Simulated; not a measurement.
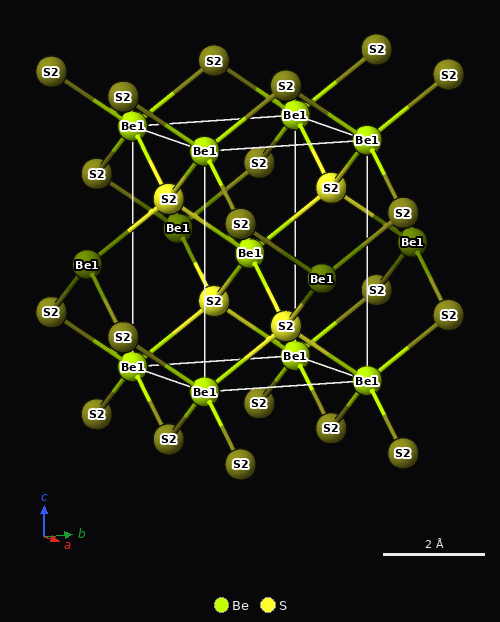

Fig. 1: The structure (ball-and-stick view of the cell 2 times as large as that of the calculation, set on its symmetry axes, seen slightly off an axis; neighbours outside the cell are drawn fainter; atoms are numbered from 1 in the order of the input). Near neighbours in the crystal (not all of them lie inside the picture): Be has 4 S at 2.15 Å; S has 4 Be at 2.15 Å.

# What a change does: band-structure calculation on BeS

System: BeS (I-4m2, 2 atoms in the cell).
Method of run 1: DFT, r2SCAN, plane waves, PAW, no spin polarisation.

The structure was built on a prototype by a generator. The geometry comes from this level: r2SCAN (a point of a series of strains). Text and figures count atoms from 1; the logs count them from 0 in places.

**Input, run 1**
```yaml
crystal:
  lattice:
    - [0.0, 2.5148817666, 2.4343062304]
    - [2.5148817666, 0.0, 2.4343062304]
    - [2.5148817666, 2.5148817666, 0.0]
  atoms:
    - { symbol: Be, position: [0.0, 0.0, 0.0] }
    - { symbol: S, position: [0.25, 0.25, 0.25] }
kpoints:
  mp_grid: { grid: [10, 10, 10] }
  band_path:
    path:
      - [0.0, 0.0, 0.0]
      - [-0.5, -0.5, 0.0]
      - [-0.375, -0.375, 0.25]
      - [-0.375, 0.0, 0.375]
      - [0.0, 0.0, 0.5]
      - [-0.5, -0.25, 0.25]
      - [-0.0375, 0.0, 0.0375]
    npoints: 1
hamiltonian:
  xc: r2scan
scf:
  occupations: { method: fixed }
  n_extra_bands: 4
output:
  forces: true
  stress: true
  eigenvalues: true
```

Hardware: 4 threads of an Arm (aarch64) CPU, shared host.

**Output, shortened to warnings, some set-up lines, iterations and results (run 1)**
```
Basis set: ecut = 500 eV, 773 PW (Γ), exchange–correlation on 108×108×108 points (64 copies of the dense FFT grid, shifted against one another)
Symmetry: 8 space group operations
k-points: 102 of 1000 (time reversal used)
Initial density: superposition of atomic densities (neutral atoms: chi_scale 0, normalization atom), corrected by the library's trained network
[...]
SCF iter   1: F=—  HF=-1001.486357 eV  |F-HF|=—  |Δ(HF+E_count)|=         —  Δρ=4.70e-3  dr2=5.48e-3  dr2_τ=2.35e-2  ethr=1.77e-3  ⟨swp⟩=4.5  Hψ=5883  notcnv=0  defer=168
SCF iter   2: F=—  HF=-1001.553680 eV  |F-HF|=—  |Δ(HF+E_count)|=   6.73e-2  Δρ=2.95e-3  dr2=2.15e-3  dr2_τ=2.75e-5  ethr=6.85e-5  ⟨swp⟩=2.1  Hψ=2264  notcnv=0  defer=191
SCF iter   3: F=—  HF=-1001.554129 eV  |F-HF|=—  |Δ(HF+E_count)|=   4.48e-4  Δρ=1.33e-3  dr2=8.29e-4  dr2_τ=3.10e-5  ethr=2.69e-5  ⟨swp⟩=2.0  Hψ=1418  notcnv=0  defer=202
SCF iter   4: F=—  HF=-1001.554117 eV  |F-HF|=—  |Δ(HF+E_count)|=   1.15e-5  Δρ=3.79e-4  dr2=6.66e-5  dr2_τ=5.32e-7  ethr=1.04e-5  ⟨swp⟩=3.0  Hψ=1410  notcnv=0  defer=204
SCF iter   5: F=—  HF=-1001.554126 eV  |F-HF|=—  |Δ(HF+E_count)|=   8.53e-6  Δρ=1.78e-5  dr2=8.97e-8  dr2_τ=4.06e-9  ethr=8.32e-7  ⟨swp⟩=2.4  Hψ=1203  notcnv=0  defer=203
SCF iter   6: F=-1001.554126 eV  HF=-1001.554126 eV  |F-HF|=6.74e-11  |Δ(HF+E_count)|=   1.12e-7  Δρ=2.73e-6  dr2=1.63e-9  dr2_τ=2.05e-10  ethr=1.12e-9  ⟨swp⟩=5.1  Hψ=4916  …
SCF 1 converged in 6 iterations: F = -1001.554126 eV  dr2 = 1.63e-9
NSCF: frozen V_eff on 7 k-points
SCF converged after 6 iterations
Free energy (F): -1001.554126 eV
Harris-Foulkes:  -1001.554126 eV  (|F-HF|=6.74e-11)
Internal energy: -1001.554126 eV  (E = F + TS)
E sigma→0 (E₀):  -1001.554126 eV
Fermi energy:    4.386764 eV
--- Per-component energies (eV) ---
  E_band       = -6.390659
  E_kinetic    = 125.835801
  E_local      = -123.709061  (includes V_loc(G=0)·N_el)
  E_nonlocal   = 32.003486
  E_hartree    = 38.442546
  E_xc         = -110.433425
  E_vxc        = -116.410437  (∫ρ·V_xc dr)
  E_paw        = -670.307937  (= ΣΔE_a)
  E_vpaw       = -6.290404  (= ΣTr[D̂ρ^β])
  E_aug_tail   = 0.000001  (compensation charges beyond the density's cutoff)
  E_vtau       = 5.295190  (kinetic-family band-sum trace: ∫τ·v_τ [+ j·A + Jᵃ·Aᵃ] dr)
  E_ewald      = -293.263743
  E_core_change = -0.121794  (= ΣΔE_core)
  E_smearing   = -0.000000  (= −TS)
  E_closure    = 0.000000  (closes the sum)
  Σ components = -1001.554126   (vs F -1001.554126, Δ=0.00e0)
--- Forces (eV/Å), atoms counted from 1 ---
  atom   1  Be     0.00000000    -0.00000000     0.00000000
  atom   2  S     -0.00000000    -0.00000000    -0.00000000
  max |Σ_I F_I| component: 2.22e-16 eV/Å
--- Stress (GPa, compression-positive) ---
       -6.617742       0.000000       0.000000
        0.000000      -6.617742       0.000000
       -0.000000       0.000000      -3.649307
  P = ⅓ Tr σ = -5.6283 GPa (-56.283 kbar)
```

The input of run 2 differs as follows (lines with − go, lines with + come):
```diff
-  xc: r2scan
+  xc: pbe
-  occupations: { method: fixed }
+  occupations: { method: fermi_dirac, width: 0.02 }
```

What does this change do to the results?

The total energies belong to different methods, so their difference says nothing on which is more stable or more accurate. The gap on the mesh goes from 3.46 to 3.02 eV. The pressure goes from −5.63 to −5.03 GPa. The functional changes from r2SCAN to PBE. The number of SCF iterations is the same. The default cutoff goes from 500 to 420 eV with the change. The plane waves at Γ go from 773 to 601.

**Output, shortened to warnings, some set-up lines, iterations and results (run 2)**
```
Basis set: ecut = 420 eV, 601 PW (Γ), exchange–correlation on 48×48×48 points (8 copies of the dense FFT grid, shifted against one another)
Symmetry: 8 space group operations
k-points: 102 of 1000 (time reversal used)
Initial density: superposition of atomic densities (neutral atoms: chi_scale 0, normalization atom), corrected by the library's trained network
[...]
SCF iter   1: F=—  HF=-996.929935 eV  |F-HF|=—  |Δ(HF+E_count)|=         —  Δρ=5.25e-4  dr2=4.94e-5  ethr=1.77e-3  ⟨swp⟩=5.5  Hψ=6802  notcnv=0
SCF iter   2: F=—  HF=-996.929787 eV  |F-HF|=—  |Δ(HF+E_count)|=   1.48e-4  Δρ=4.59e-4  dr2=6.44e-5  ethr=6.18e-7  ⟨swp⟩=2.0  Hψ=2322  notcnv=0
SCF iter   3: F=—  HF=-996.929805 eV  |F-HF|=—  |Δ(HF+E_count)|=   1.81e-5  Δρ=1.77e-4  dr2=3.99e-6  ethr=6.18e-7  ⟨swp⟩=2.0  Hψ=1134  notcnv=0
SCF iter   4: F=—  HF=-996.929838 eV  |F-HF|=—  |Δ(HF+E_count)|=   3.28e-5  Δρ=6.81e-5  dr2=1.71e-6  ethr=4.99e-8  ⟨swp⟩=2.0  Hψ=1224  notcnv=0
SCF iter   5: F=—  HF=-996.929839 eV  |F-HF|=—  |Δ(HF+E_count)|=   9.20e-7  Δρ=1.98e-5  dr2=1.56e-7  ethr=2.14e-8  ⟨swp⟩=2.8  Hψ=1297  notcnv=0
SCF iter   6: F=-996.929838 eV  HF=-996.929838 eV  |F-HF|=5.04e-9  |Δ(HF+E_count)|=   1.33e-8  Δρ=4.34e-6  dr2=7.48e-9  ethr=1.25e-9  ⟨swp⟩=5.0  Hψ=3944  notcnv=0
SCF 1 converged in 6 iterations: F = -996.929838 eV  dr2 = 7.48e-9
NSCF: frozen V_eff on 7 k-points
SCF converged after 6 iterations
Free energy (F): -996.929838 eV
Harris-Foulkes:  -996.929838 eV  (|F-HF|=5.04e-9)
Internal energy: -996.929838 eV  (E = F + TS)
E sigma→0 (E₀):  -996.929838 eV
Fermi energy:    6.105897 eV
--- Per-component energies (eV) ---
  E_band       = -3.213939
  E_kinetic    = 126.022878
  E_local      = -124.137636  (includes V_loc(G=0)·N_el)
  E_nonlocal   = 32.493886
  E_hartree    = 38.214666
  E_xc         = -116.449655
  E_vxc        = -107.704107  (∫ρ·V_xc dr)
  E_paw        = -659.810236  (= ΣΔE_a)
  E_vpaw       = -6.317672  (= ΣTr[D̂ρ^β])
  E_aug_tail   = 0.000001  (compensation charges beyond the density's cutoff)
  E_ewald      = -293.263743
  E_smearing   = -0.000000  (= −TS)
  E_closure    = 0.000000  (closes the sum)
  Σ components = -996.929838   (vs F -996.929838, Δ=0.00e0)
--- Forces (eV/Å), atoms counted from 1 ---
  atom   1  Be     0.00000000     0.00000000    -0.00000000
  atom   2  S      0.00000000    -0.00000000    -0.00000000
  max |Σ_I F_I| component: 1.68e-16 eV/Å
--- Stress (GPa, compression-positive) ---
       -5.982314       0.000000      -0.000000
        0.000000      -5.982314       0.000000
        0.000000       0.000000      -3.113158
  P = ⅓ Tr σ = -5.0259 GPa (-50.259 kbar)
```

**The two runs side by side**

```tsv
quantity	run 1	run 2
outcome	converged	converged
free energy per atom (eV)	−500.7771	−498.4649
gap on the mesh (eV)	3.46	3.02
pressure (GPa)	−5.63	−5.03
largest force (eV/Å)	0.000	0.000
SCF iterations	6	6
irreducible k-points	102	102
plane waves at Γ	773	601
wall time (shared host)	1.9 s	0.86 s
```

For run 1: The cell is under a tension of 5.6 GPa at this level, so it is not at its volume of zero pressure. For run 2: The cell is under a tension of 5.0 GPa at this level, so it is not at its volume of zero pressure.
